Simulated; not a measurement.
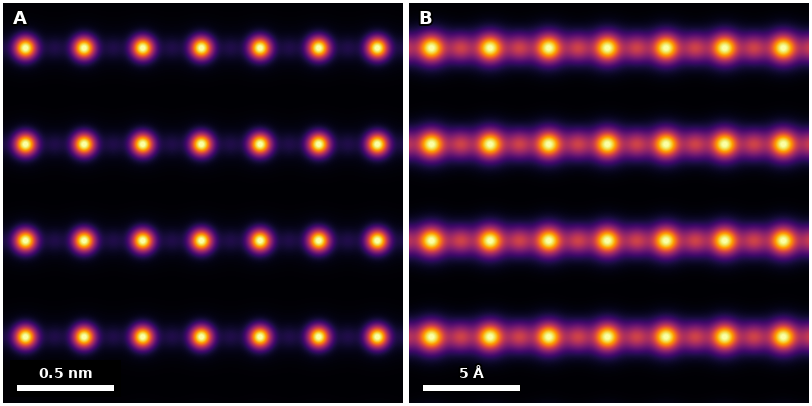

Two simulated images of the same area of SnO$_{2}$ (Pmmm, No. 47) along [001], with a probe of 0.95 Å. One is incoherent Z contrast (Z^1.7 per atom), the other the projected potential of neutral atoms blurred by the probe (iDPC-like, thin sample). Brightness is counted from the darkest point of the image. Atomic positions: coordinates from a relaxation with DFT PBE+D3(BJ), scalar-relativistic, plane waves, PAW; the starting structure was generated, so it need not be a known form of this composition.

**Which panel is which, and how can one tell?**

A is the Z-contrast image and B the potential image. The columns of 2 O per repeat reach about 12 % of the brightest peak (1 Sn) in A but about 54 % in B, mainly since the potential grows much more slowly with atomic number.

The PBE+D3(BJ) cell relaxation behind this (3 atoms in its input) took 3.2 min on one thread of Arm Neoverse V2, with a peak memory of 0.52 GiB. The host was shared, so the time is rough. The program was a development build.
